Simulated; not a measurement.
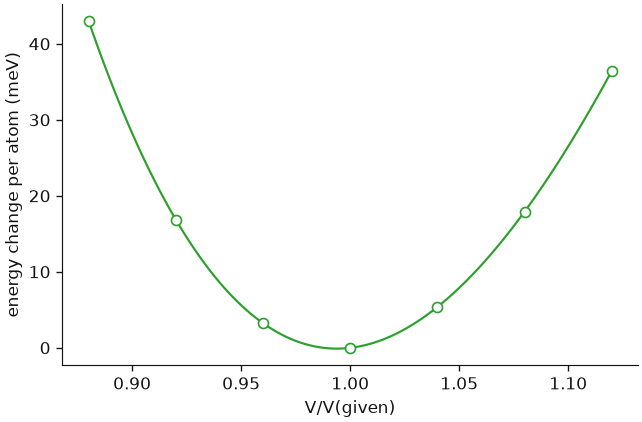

Plotted: energy change per atom against V/V(given).

How it was computed, with an electronic-structure code: plane-wave DFT, scalar-relativistic PAW made under PBE with cores redone for the functional, no dispersion; the given relaxed cell is scaled uniformly, energy at zero smearing counts from the unscaled cell, pressure at the given Fermi-Dirac smearing is positive in compression. Level: PBE, no spin polarisation.

**For which of these solids was it computed?**
A. Ag, Fm-3m (No. 225), 17.8 Å³/atom
B. La, Pm-3m (No. 221), 36.8 Å³/atom
C. Y, Fd-3m (No. 227), 44.6 Å³/atom

B, La: energy change per atom from 0.00 meV to 43.06 meV, V0 36.6 Å³/atom, B0 23.9 GPa. The others give: Y, energy change per atom from −0.73 meV to 18.23 meV, V0 43.43 Å³/atom, B0 10.6 GPa; Ag, energy change per atom from 0.00 meV to 98.48 meV, V0 17.85 Å³/atom, B0 90.4 GPa.

Cost: 21 timed runs behind this (PBE equation of state) took 3.3 to 12 s of wall time each (median 5.9 s), on one thread (processor not recorded). The program was a development build.
